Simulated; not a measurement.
Geometry relaxation of HfO$_{2}$ (part 1 of 2)

HfO$_{2}$ (R3m, 3 atoms in the cell), computed with DFT, r2SCAN+rVV10, plane waves, PAW, no spin polarisation.

The structure was built on a prototype by a generator. The geometry comes from this level: PBEsol. Figures and captions count atoms from 1; the log counts them from 0 in places.

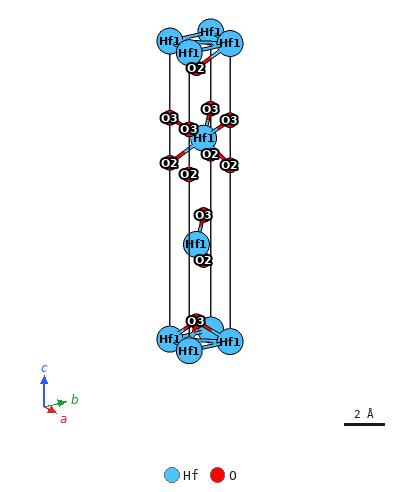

Figure 1. The starting structure (ball-and-stick view of the cell 3 times as large as that of the calculation, set on its symmetry axes, seen slightly off an axis; atoms are numbered from 1 in the order of the input).

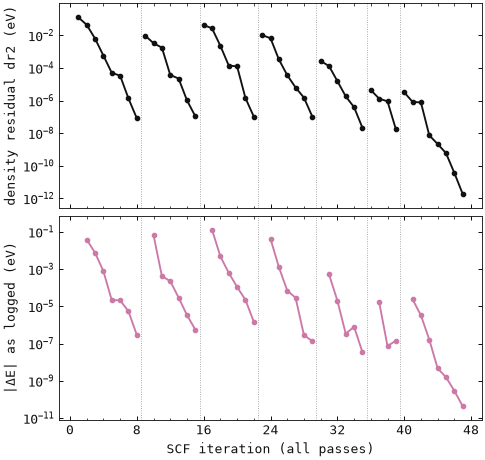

Figure 2. Convergence of the self-consistent field: density residual dr2 and size of the energy change against the SCF iteration. The dotted lines part the SCF passes of the relaxation: geometry steps, rejected trials and re-solves on a re-selected basis. The 7 passes take 4 to 8 iterations each, 47 in all.

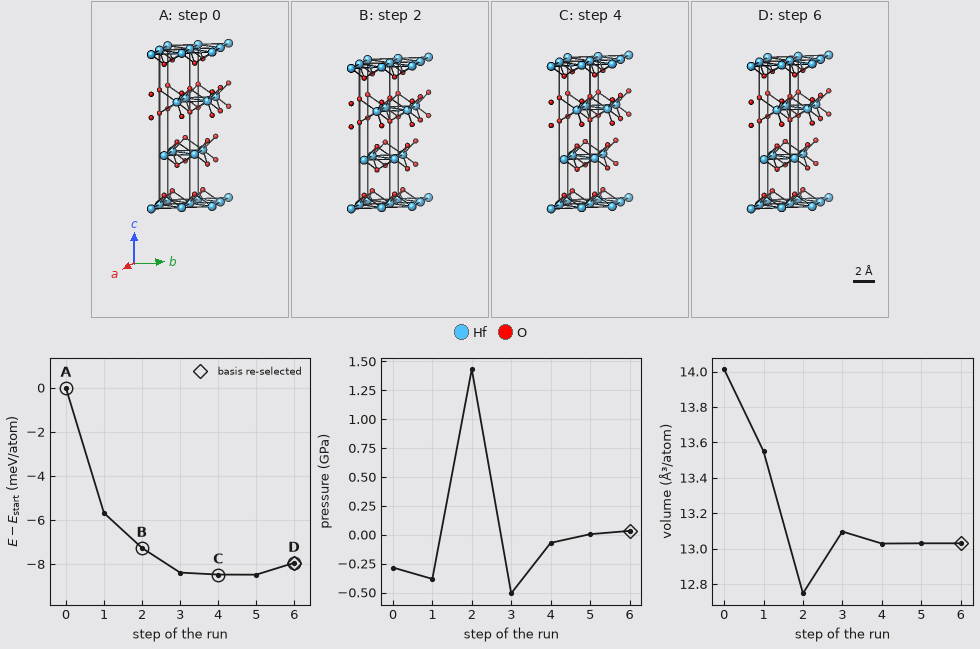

Figure 3. Frames of the relaxation (ball-and-stick view of the cell 3 times as large as that of the calculation, set on its symmetry axes, repeated 2 × 2 × 1, seen slightly off an axis) above the curves, on which the letters mark them (the first geometry is step 0 here and step 1 in the log).

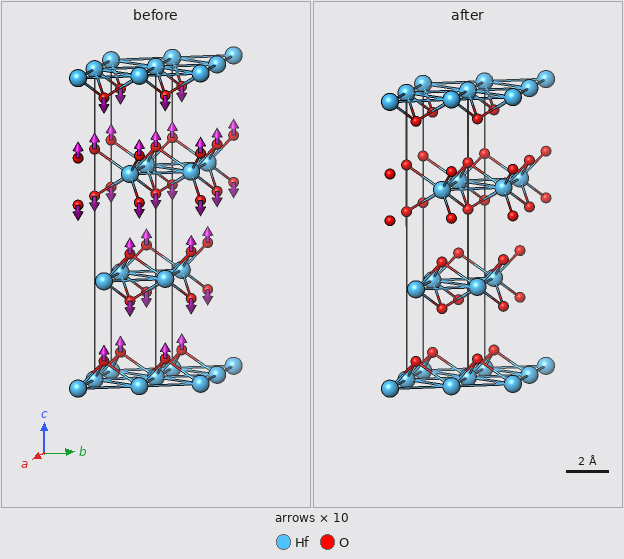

Figure 4. Before (left) and after (right) the relaxation, at one scale (ball-and-stick view of the cell 3 times as large as that of the calculation, set on its symmetry axes, repeated 2 × 2 × 1, seen slightly off an axis). The pink arrows give the displacements (without the part carried along by the change of the cell), magnified 10 times. Over 5 geometry steps the energy falls by 8.5 meV per atom. The largest force component goes from 0.033 to 0.0019 eV/Å. Pressure: −0.28 GPa at the start and 0.03 GPa at the end. The atom that moves furthest relative to the cell is O3 (0.083 Å). Largest moves by element: O 0.083 Å, Hf 0.003 Å. The volume changes by −7.0 %, with a = b 3.087 → 3.097 Å (+0.3 %), c 15.283 → 14.121 Å (−7.6 %). Among the contacts that change: Hf1–Hf1 3.087 → 3.097 Å. The space group stays R3m (No. 160). A last SCF at the same geometry on a re-selected plane-wave basis shifts the energy by +0.5 meV per atom. (Atoms are counted from 1 in the order of the input.)

The input that produced these results follows, with the program's output.

### Input
```yaml
crystal:
  lattice:
    - [1.5434843009, 0.8911310766, 5.0943804641]
    - [-1.5434843009, 0.8911310766, 5.0943804641]
    - [0.0, -1.7822621533, 5.0943804641]
  atoms:
    - { symbol: Hf, position: [0.9998501525, 0.9998501525, 0.9998501525] }
    - { symbol: O, position: [0.4087124038, 0.4087124038, 0.4087124038] }
    - { symbol: O, position: [0.2574384437, 0.2574384437, 0.2574384437] }
kpoints:
  mp_grid: { grid: [8, 8, 8] }
hamiltonian:
  xc: r2scan
  dispersion: rvv10
scf:
  occupations: { method: fermi_dirac, width: 0.03 }
relax:
  f_tol: 0.01
  cell: {}
  max_steps: 120
```

Launch command:
```bash
dft run input.yaml --threads 2 --pin off --max-ram 2211MiB --backend cpu --events-out ev --progress --plain --runs-dir out
```

### The program's output
```
basis.fft_grid_basis auto: the FFT boxes are laid along the combinations [[1, 0, -1], [0, 1, -1], [0, 0, 1]] of the cell's own vectors, 3.087, 3.087 and 5.397 Å long. The dense box has 27×27×45 points. Along the cell's own vectors, as sized, it would have 45×45×45, 2.78 times as many. Of the 6 symmetry operations that the crystal satisfies within crystal.symmetry.tolerance (time reversal apart; of a slab, those that keep its plane) the dense box along the cell's own vectors carries 6, and the one as laid loses 4 of those. basis.fft_grid_basis: typed keeps the cell's own vectors: state it where this run's energies or levels are differenced outside the engine with another run's, or held beside a run that keeps those vectors.
Engine: dft, x86_64-unknown-linux-gnu
Pseudopotentials: kind: paw
Pseudopotential: Hf, paw, valence charge 26, recommended cutoff 500 eV (meta_gga), Hf.paw
Pseudopotential: O, paw, valence charge 6, recommended cutoff 500 eV (meta_gga), O.paw
Functional definition: r2SCAN+rVV10
  parameter k0 = 0.174
  parameter k1 = 0.065
  parameter a1 = 4.9479
  exchange = r2scan_x(k0 = k0, k1 = k1, a1 = a1)
  correlation = r2scan_c + rvv10(11.95, 0.0093)
Crystal: 3 atoms, lattice volume = 42.042 Å³
Basis set: ecut = 500 eV, 1075 PW (Γ), FFT grids on a1−a3, a2−a3, a3, exchange–correlation on 108×108×180 points (64 copies of the dense FFT grid, shifted against one another)
Bands: 23, of which v1, the nominal top of the filled ones, is band 19 counted from 1 (18 counted from 0)
Symmetry: 6 space group operations
Space group: R3m (ITA 160), of the structure as read, at distance tolerance 3.5e-5 Å
k-points: 65 of 512 (time reversal used)
Non-local potential: Hf, projectors of the file, l = 0: 3, l = 1: 2, l = 2: 2, l = 3: 3
Non-local potential: O, projectors of the file, l = 0: 2, l = 1: 2, l = 2: 1
PAW form: soft (Blöchl's): semilocal exchange-correlation on the pseudo side does not see the compensation charge
rVV10 density: all electrons in the spheres
PAW frozen core: Hf, regenerated for the run's functional (the file was generated under x = pbe(κ = 0.804, μ = 0.2195149727645171), c = pbe(β = 0.06672455060314922))
PAW frozen core: O, regenerated for the run's functional (the file was generated under x = pbe(κ = 0.804, μ = 0.2195149727645171), c = pbe(β = 0.06672455060314922))
PAW one-centre angular grid: Hf, 974 points (default); XC on 160 Gauss nodes
PAW one-centre angular grid: O, 302 points (default); XC on 160 Gauss nodes
Initial density: superposition of atomic densities (neutral atoms: chi_scale 0, normalization atom), corrected by the library's trained network
Initial wavefunctions: pseudopotential atomic-orbital guess
Functional: x = r2scan, c = r2scan + rvv10(b = 11.95, C = 0.0093); τ floored in thin density (d = 2e-4 eV/Å³)
SCF iter   1: F=—  HF=-16870.379560 eV  |F-HF|=—  |Δ(HF+E_count)|=         —  Δρ=1.50e-2  dr2=1.28e-1  dr2_τ=1.97e-1  ethr=1.77e-3  ⟨swp⟩=6.0  Hψ=6158  notcnv=0
preconditioner: auto → none  [insulator: Δε(μ)=2.388 eV  Ē_g=18.600 eV  σ=0.030 eV  W_gap=1.00  n_scr=16 (ndim 8)  ℏωp=34.4 eV  f_vac=0.220  D(μ)=0.00/eV (n_scr^D=0)  ε∞_Penn≈4.4]
SCF iter   2: F=—  HF=-16870.418752 eV  |F-HF|=—  |Δ(HF+E_count)|=   3.92e-2  Δρ=1.28e-2  dr2=4.48e-2  dr2_τ=1.06e-2  ethr=3.36e-4  ⟨swp⟩=2.8  Hψ=3329  notcnv=0
SCF iter   3: F=—  HF=-16870.411151 eV  |F-HF|=—  |Δ(HF+E_count)|=   7.60e-3  Δρ=4.14e-3  dr2=6.38e-3  dr2_τ=6.42e-4  ethr=1.18e-4  ⟨swp⟩=2.0  Hψ=2717  notcnv=0
SCF iter   4: F=—  HF=-16870.410376 eV  |F-HF|=—  |Δ(HF+E_count)|=   7.76e-4  Δρ=1.90e-3  dr2=5.79e-4  dr2_τ=1.36e-4  ethr=1.68e-5  ⟨swp⟩=2.6  Hψ=2796  notcnv=0
SCF iter   5: F=—  HF=-16870.410354 eV  |F-HF|=—  |Δ(HF+E_count)|=   2.16e-5  Δρ=5.44e-4  dr2=5.05e-5  dr2_τ=9.60e-6  ethr=1.52e-6  ⟨swp⟩=2.0  Hψ=2340  notcnv=0
SCF iter   6: F=—  HF=-16870.410376 eV  |F-HF|=—  |Δ(HF+E_count)|=   2.15e-5  Δρ=2.81e-4  dr2=3.40e-5  dr2_τ=3.65e-6  ethr=1.33e-7  ⟨swp⟩=2.0  Hψ=2665  notcnv=0
SCF iter   7: F=—  HF=-16870.410370 eV  |F-HF|=—  |Δ(HF+E_count)|=   5.41e-6  Δρ=7.50e-5  dr2=1.35e-6  dr2_τ=2.20e-7  ethr=8.95e-8  ⟨swp⟩=2.0  Hψ=2074  notcnv=0
SCF iter   8: F=-16870.410370 eV  HF=-16870.410370 eV  |F-HF|=1.78e-8  |Δ(HF+E_count)|=   2.93e-7  Δρ=1.83e-5  dr2=8.19e-8  dr2_τ=2.52e-8  ethr=2.63e-10  ⟨swp⟩=3.7  Hψ=7037  notcnv=0
SCF 1 converged in 8 iterations: F = -16870.410370 eV  dr2 = 8.19e-8
  greatest PAW one-centre occupation: 0.999 electrons in one spin orbital (limit 2), on the Hf atom at site 0 (counted from 0), in its partial waves of l = 3
relax step   1: F+E_penalty+E_count = -16870.41037038 eV  Δ(F+E_penalty+E_count) = +0.000e0 eV  max|allowed force component| = 3.344e-2 eV/Å  Δτ_max = 0.0000 Å  P = -0.283 GPa  Ω = 42.042 Å³  (8 SCF iters, dr2 threshold 1.00e-7 eV, accepted)
Crystal: 3 atoms, lattice volume = 40.652 Å³
Basis set: ecut = 500 eV, 1055 PW (Γ), FFT grids on a1−a3, a2−a3, a3, exchange–correlation on 108×108×180 points (64 copies of the dense FFT grid, shifted against one another)
rVV10 density: all electrons in the spheres
Initial density: handed on by an earlier stage of this run
Initial wavefunctions: those handed on with the density
iter 1 solved again at ethr=2.64e-5 eV; its pass at ethr=3.10e-3 eV (dr2=1.00e-2 eV) is discarded
SCF iter   1: F=—  HF=-16870.494315 eV  |F-HF|=—  |Δ(HF+E_count)|=         —  Δρ=7.92e-3  dr2=9.69e-3  dr2_τ=1.66e-1  ethr=2.64e-5  ⟨swp⟩=2.0  Hψ=9877  notcnv=0
automatic band count: iteration 1 solves 22 bands in place of 23: the levels show a gap, and the empty bands left out lie too high to hold charge; the band table lists the bands solved (type scf.n_extra_bands for more)
preconditioner: auto → none  [insulator: Δε(μ)=1.820 eV  Ē_g=17.849 eV  σ=0.030 eV  W_gap=1.00  n_scr=16 (ndim 8)  ℏωp=34.9 eV  f_vac=0.185  D(μ)=0.00/eV (n_scr^D=0)  ε∞_Penn≈4.8]
SCF iter   2: F=—  HF=-16870.427184 eV  |F-HF|=—  |Δ(HF+E_count)|=   6.71e-2  Δρ=4.26e-3  dr2=3.34e-3  dr2_τ=4.58e-4  ethr=2.55e-5  ⟨swp⟩=3.0  Hψ=2955  notcnv=0
SCF iter   3: F=—  HF=-16870.427604 eV  |F-HF|=—  |Δ(HF+E_count)|=   4.21e-4  Δρ=2.74e-3  dr2=1.78e-3  dr2_τ=3.31e-4  ethr=8.79e-6  ⟨swp⟩=2.0  Hψ=2603  notcnv=0
SCF iter   4: F=—  HF=-16870.427376 eV  |F-HF|=—  |Δ(HF+E_count)|=   2.28e-4  Δρ=5.14e-4  dr2=3.76e-5  dr2_τ=8.34e-6  ethr=4.70e-6  ⟨swp⟩=2.0  Hψ=1918  notcnv=0
SCF iter   5: F=—  HF=-16870.427406 eV  |F-HF|=—  |Δ(HF+E_count)|=   2.99e-5  Δρ=2.39e-4  dr2=2.26e-5  dr2_τ=2.72e-6  ethr=9.90e-8  ⟨swp⟩=2.0  Hψ=2584  notcnv=0
SCF iter   6: F=—  HF=-16870.427403 eV  |F-HF|=—  |Δ(HF+E_count)|=   3.42e-6  Δρ=7.17e-5  dr2=1.04e-6  dr2_τ=2.74e-7  ethr=5.93e-8  ⟨swp⟩=2.0  Hψ=2160  notcnv=0
SCF iter   7: F=-16870.427403 eV  HF=-16870.427403 eV  |F-HF|=6.09e-8  |Δ(HF+E_count)|=   5.67e-7  Δρ=2.16e-5  dr2=1.09e-7  dr2_τ=2.83e-8  ethr=7.89e-10  ⟨swp⟩=5.0  Hψ=6586  notcnv=0
SCF 2 converged in 7 iterations: F = -16870.427403 eV  dr2 = 1.09e-7
relax step   2: F+E_penalty+E_count = -16870.42740310 eV  Δ(F+E_penalty+E_count) = -1.703e-2 eV  max|allowed force component| = 1.695e-1 eV/Å  Δτ_max = 0.0389 Å  P = -0.382 GPa  Ω = 40.652 Å³  energy of the carried Pulay correction = +5.688e-4 eV  (7 SCF iters, dr2 threshold 3.00e-7 eV, accepted)
Crystal: 3 atoms, lattice volume = 38.244 Å³
Basis set: ecut = 500 eV, 971 PW (Γ), FFT grids on a1−a3, a2−a3, a3, exchange–correlation on 108×108×180 points (64 copies of the dense FFT grid, shifted against one another)
rVV10 density: all electrons in the spheres
iter 1 solved again at ethr=1.15e-4 eV; its pass at ethr=3.10e-3 eV (dr2=4.37e-2 eV) is discarded
SCF iter   1: F=—  HF=-16870.568406 eV  |F-HF|=—  |Δ(HF+E_count)|=         —  Δρ=1.35e-2  dr2=4.37e-2  dr2_τ=4.52e-1  ethr=1.15e-4  ⟨swp⟩=2.0  Hψ=9873  notcnv=0
automatic band count: iteration 1 solves 22 bands in place of 23: the levels show a gap, and the empty bands left out lie too high to hold charge; the band table lists the bands solved (type scf.n_extra_bands for more)
preconditioner: auto → none  [insulator: Δε(μ)=1.522 eV  Ē_g=17.883 eV  σ=0.030 eV  W_gap=1.00  n_scr=16 (ndim 8)  ℏωp=36.0 eV  f_vac=0.117  D(μ)=0.00/eV (n_scr^D=0)  ε∞_Penn≈5.1]
SCF iter   2: F=—  HF=-16870.436246 eV  |F-HF|=—  |Δ(HF+E_count)|=   1.32e-1  Δρ=9.23e-3  dr2=2.71e-2  dr2_τ=3.64e-3  ethr=1.15e-4  ⟨swp⟩=3.1  Hψ=2989  notcnv=0
SCF iter   3: F=—  HF=-16870.431438 eV  |F-HF|=—  |Δ(HF+E_count)|=   4.81e-3  Δρ=4.66e-3  dr2=2.29e-3  dr2_τ=5.37e-4  ethr=7.12e-5  ⟨swp⟩=2.4  Hψ=2616  notcnv=0
SCF iter   4: F=—  HF=-16870.432070 eV  |F-HF|=—  |Δ(HF+E_count)|=   6.32e-4  Δρ=1.24e-3  dr2=1.42e-4  dr2_τ=3.22e-5  ethr=6.03e-6  ⟨swp⟩=2.1  Hψ=2024  notcnv=0
SCF iter   5: F=—  HF=-16870.432181 eV  |F-HF|=—  |Δ(HF+E_count)|=   1.11e-4  Δρ=5.75e-4  dr2=1.26e-4  dr2_τ=1.33e-5  ethr=3.75e-7  ⟨swp⟩=2.0  Hψ=2577  notcnv=0
SCF iter   6: F=—  HF=-16870.432159 eV  |F-HF|=—  |Δ(HF+E_count)|=   2.26e-5  Δρ=1.08e-4  dr2=1.43e-6  dr2_τ=4.78e-7  ethr=3.30e-7  ⟨swp⟩=2.0  Hψ=2052  notcnv=0
SCF iter   7: F=-16870.432160 eV  HF=-16870.432160 eV  |F-HF|=3.83e-8  |Δ(HF+E_count)|=   1.49e-6  Δρ=2.94e-5  dr2=1.04e-7  dr2_τ=2.00e-8  ethr=7.89e-10  ⟨swp⟩=5.5  Hψ=6841  notcnv=0
SCF 3 converged in 7 iterations: F = -16870.432160 eV  dr2 = 1.04e-7
relax step   3: F+E_penalty+E_count = -16870.43216014 eV  Δ(F+E_penalty+E_count) = -4.757e-3 eV  max|allowed force component| = 1.430e-1 eV/Å  Δτ_max = 0.0726 Å  P = +1.434 GPa  Ω = 38.244 Å³  energy of the carried Pulay correction = +1.601e-3 eV  (7 SCF iters, dr2 threshold 3.00e-7 eV, accepted)
Crystal: 3 atoms, lattice volume = 39.291 Å³
Basis set: ecut = 500 eV, 1025 PW (Γ), FFT grids on a1−a3, a2−a3, a3, exchange–correlation on 108×108×180 points (64 copies of the dense FFT grid, shifted against one another)
rVV10 density: all electrons in the spheres
iter 1 solved again at ethr=2.67e-5 eV; its pass at ethr=3.10e-3 eV (dr2=1.02e-2 eV) is discarded
```

Cost: the r2SCAN+rVV10 relaxation behind this (3 atoms in its input) took 51 s on 2 threads of Intel Xeon 6975P-C (Granite Rapids), with a peak memory of 0.61 GiB. The host was shared with other jobs. The program was a development build.
